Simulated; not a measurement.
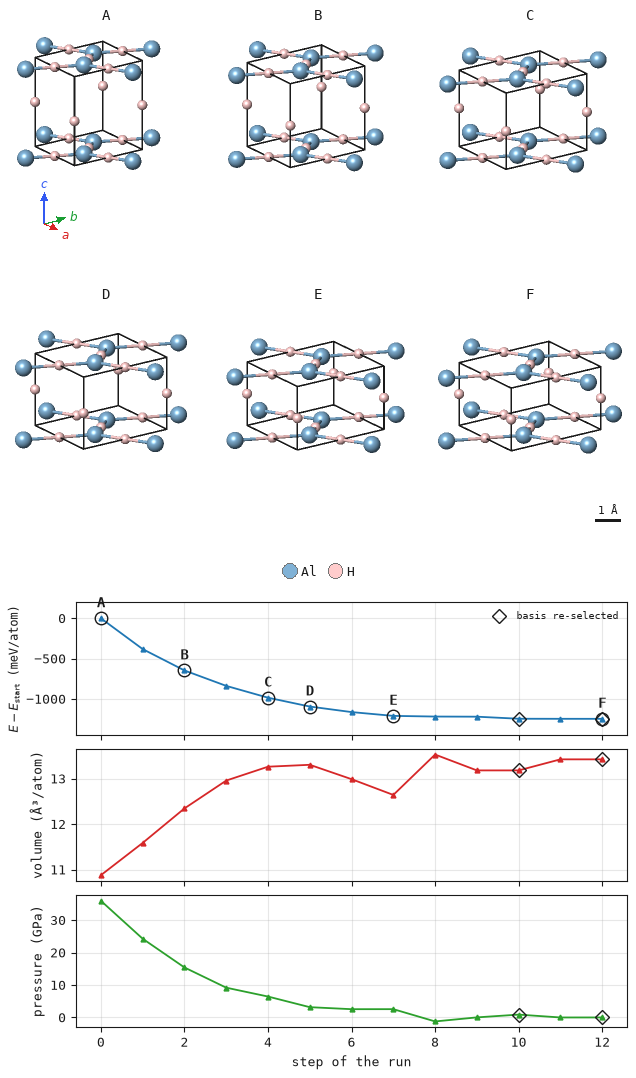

Frames of a relaxation of solid AlH2 (a generated structure, set up in P6/mmm) (coarse preliminary run), marked on the history of the run. The picture is a ball-and-stick view of the cell of the calculation, seen slightly off an axis.

All numbers below come from DFT PBE, scalar-relativistic, plane waves, PAW. Set-up: plane-wave cutoff 420 eV; k-point mesh 6 × 6 × 4; occupations gaussian; smearing width 0.1 eV; no spin polarisation; cell and atoms relaxed; force threshold 0.04 eV/Å; at most 70 steps.

Question: What happens along the run?

Answer: After 10 accepted moves (12 points after the start) the energy has fallen by 1246 meV per atom. All forces vanish by symmetry, so only the cell relaxes. Pressure: 35.98 GPa at the start and 0.01 GPa at the end. The SCF was repeated twice at an unchanged geometry on a basis and grid sized afresh for the cell, which shifted the energy by 25.5 meV per atom at most. No atom moves by more than 0.005 Å relative to the cell. The volume changes by +23.4 %, with a = b 4.485 → 5.933 Å (+32.3 %), c 3.747 → 2.642 Å (−29.5 %). Some distances before and after: Al–H 1.295 → 1.713 Å. The space group stays P6/mmm (No. 191). The run took 9.3 s on 1 thread of Intel(R) Xeon(R) 6975P-C (Granite Rapids), with other jobs on the host, peak memory 0.38 GiB. Energy changes below include the shifts from bases selected anew. From step 0 to 2: volume +13.5 %, energy −646 meV per atom. From step 2 to 4: volume +7.4 %, energy −338 meV per atom. From step 4 to 5: volume +0.3 %, energy −110 meV per atom. From step 5 to 7: volume −5.0 %, energy −116 meV per atom. From step 7 to 12: volume +6.2 %, energy −36.5 meV per atom.

Limits of the set-up: the k-point mesh may be coarse for a cell with partly filled bands.
